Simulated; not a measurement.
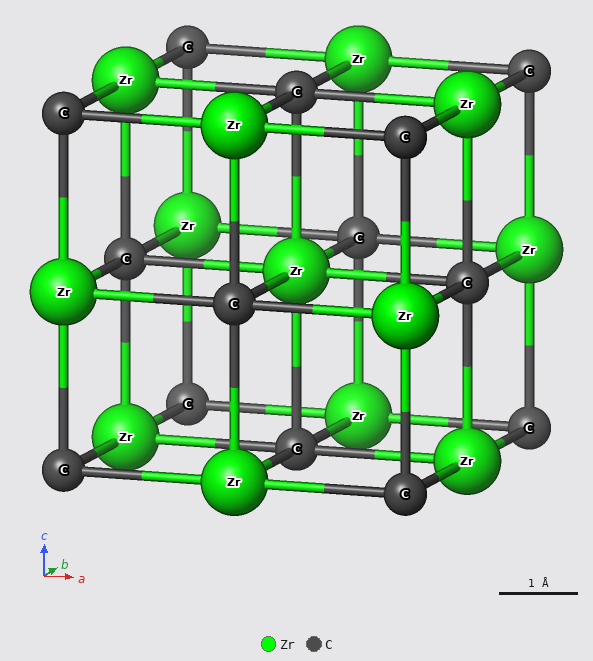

Lattice vibrations of crystalline ZrC (a generated structure), space group Fm-3m (No. 225), at the zone centre. Style: ball-and-stick. Shown: the conventional cell (4 times the calculation's cell), slightly off an axis. Lengths and directions refer to the drawn axes.

These are results of DFT PBE, scalar-relativistic, plane waves, PAW, not measurements. Settings: plane-wave cutoff 420 eV; k-point mesh 20 × 20 × 20; occupations fermi dirac; smearing width 0.15 eV; no spin polarisation.

The frequencies depend somewhat on the k-mesh and the smearing.

Q: List the optical modes.

A: The calculation's cell holds 2 atoms, so there are 3 optical modes, in 1 level. The optical modes span T₁u. No level is unstable.

```tsv
level	symmetry	frequency (cm⁻¹)	activity
1	T₁u	420	infrared-active
```

In this calculation the crystal has no gap, so free carriers would screen its infrared response.

The modes drawn as arrows (one member of each degenerate set):

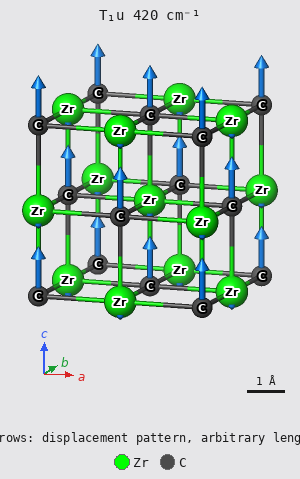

Run time: the PBE phonon run behind this took 44 s of wall time on one thread of Arm Neoverse V2, with a peak memory of 0.9 GiB. Launch command: `dft run input.yaml --threads 1 --pin off --max-ram 2560MiB --backend cpu --events-out ev --progress --plain --runs-dir out`. The host was shared with other jobs. The program was a development build.
